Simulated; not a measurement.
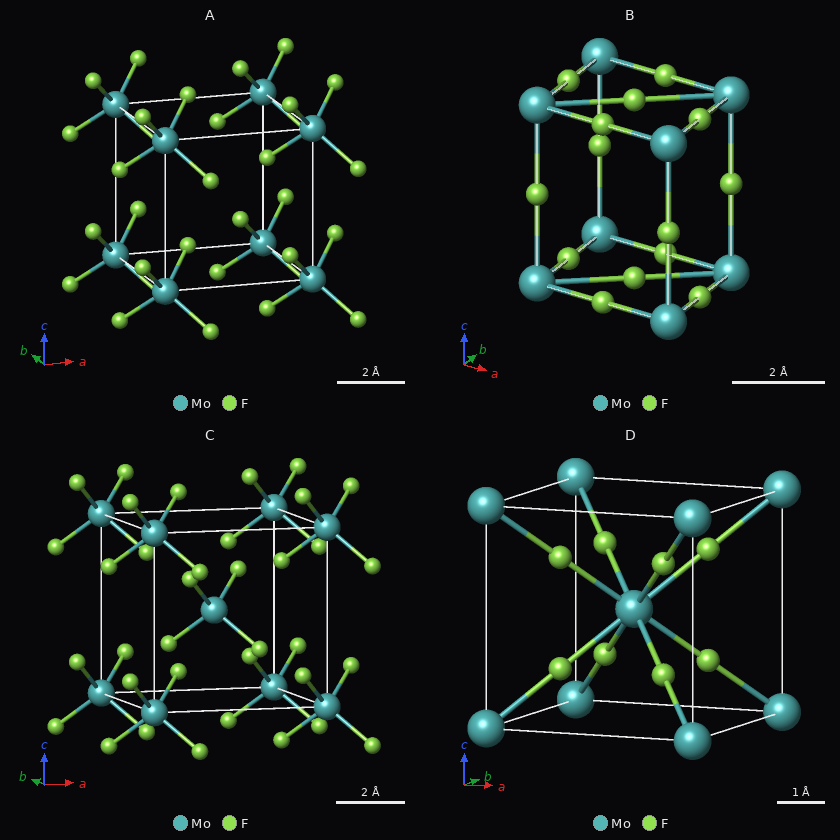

Four structures of MoF4, each relaxed to rest (conventional cells in solid outline, small ones repeated, each panel with its own scale). Method: DFT PBE, scalar-relativistic, plane waves, PAW, with collinear spins.

### Give the type and space group of each panel.

A: 5 atoms a cell on a primitive cubic lattice, P-43m; B: 5 atoms a cell on a primitive hexagonal lattice, P6/mmm; C: 10 atoms a cell on a body-centred cubic lattice, I-43m; D: 10 atoms a cell on a body-centred cubic lattice, Im-3m.

### Which of these is lowest in energy, and how far above it do the others lie?

C, then A (+56 meV/atom), D (+106 meV/atom) and B (+470 meV/atom), energies at zero smearing.

### Collect the results in a table.

| panel | structure | E − E(lowest) (meV/atom) | volume (Å³/atom) | gap (eV) |
| --- | --- | --- | --- | --- |
| C | I-43m | 0 | 15.7 | 1.20 |
| A | P-43m | 56 | 20.3 | 1.65 |
| D | Im-3m | 106 | 11.2 | metal |
| B | P6/mmm | 470 | 13.2 | metal |

Some of these may be structure types tried for this composition rather than known phases, and the most stable form need not be among them. Gaps are taken on the k-mesh or band path of each run.

Run times: 4 timed runs behind this (PBE cell relaxation; inputs of 5 atoms) took 26 s to 2.1 min of wall time each, on one thread of various Arm Neoverse and Intel Xeon processors. The hosts were shared, so the times are rough. The program was a development build.
